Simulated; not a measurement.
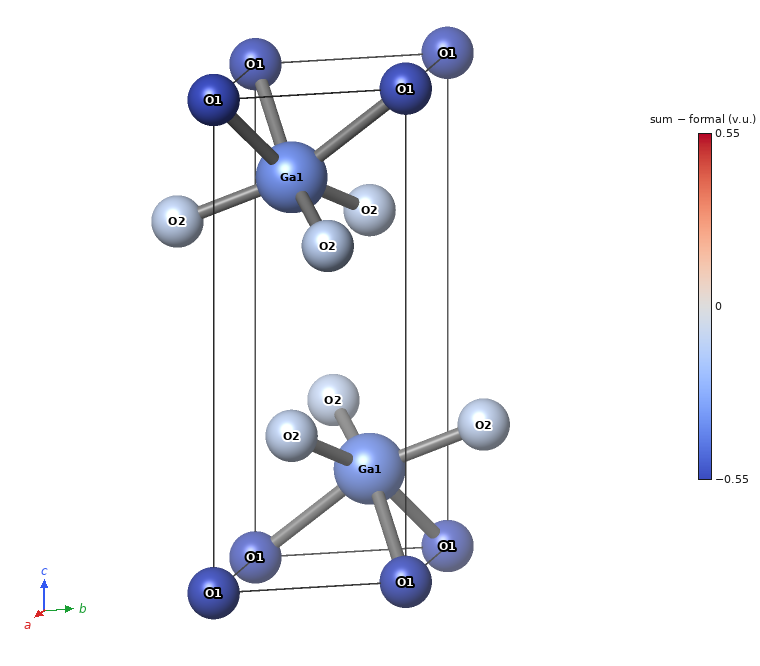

Atoms of Ga2O3 (P-3m1) coloured by their computed bond-valence sum less the size of their formal valence (view slightly off an axis).

Bond valence s = exp((R0 − d)/b), R0 fitted to published crystal structures with b = 0.37 Å, summed over all anions within 5 Å; R0 in Å: Ga3+–O 1.718.

Source of the atomic positions: coordinates from a relaxation with the program, DFT, PBE, plane waves, PAW; the starting structure was generated, so it need not be a known form of this composition.

```yaml
crystal:
  lattice:
    - [3.02457, 0.00000, 0.00000]
    - [-1.51228, 2.61935, 0.00000]
    - [0.00000, 0.00000, 7.50607]
  atoms:
    - { symbol: Ga, position: [0.33333, 0.66667, 0.18865] }
    - { symbol: Ga, position: [0.66667, 0.33333, 0.81135] }
    - { symbol: O, position: [0.00000, 0.00000, 0.00000] }
    - { symbol: O, position: [0.33333, 0.66667, 0.71290] }
    - { symbol: O, position: [0.66667, 0.33333, 0.28710] }
```

Site labels: Ga1 at 0.333, 0.667, 0.189; O1 at 0.000, 0.000, 0.000; O2 at 0.333, 0.667, 0.713.

Which site departs most from its formal valence?

Answer. O1, whose sum is 1.46 against 2: by this sum it is underbonded.

Give the sums of all sites.

Answer.
```json
{"site": "Ga1", "x, y, z": "0.333, 0.667, 0.189", "formal valence": "+3", "bond-valence sum": "2.62", "difference": "-0.38"}
{"site": "O1", "x, y, z": "0.000, 0.000, 0.000", "formal valence": "−2", "bond-valence sum": "1.46", "difference": "-0.54"}
{"site": "O2", "x, y, z": "0.333, 0.667, 0.713", "formal valence": "−2", "bond-valence sum": "1.89", "difference": "-0.11"}
```

Is the structure strained by this measure?

Answer. The global instability index (root mean square of the differences over all atoms) is 0.35 v.u.: above 0.2, which by the usual rule of thumb marks a strained structure, or a parameter that doesn't suit the bond. Cells relaxed with PBE tend to have slightly long bonds, which would lower such sums; a cell held at other lengths needn't follow.

Run time: the PBE relaxation behind this (5 atoms in its input) took 78 s on 2 threads of AMD EPYC 7R13 (Zen 3), with a peak memory of 0.64 GiB. Command: `dft run input.yaml --threads 2 --pin off --max-ram 20275MiB --backend cpu --events-out ev --progress --plain --runs-dir out`. The host was shared with other jobs. The program was a development build.
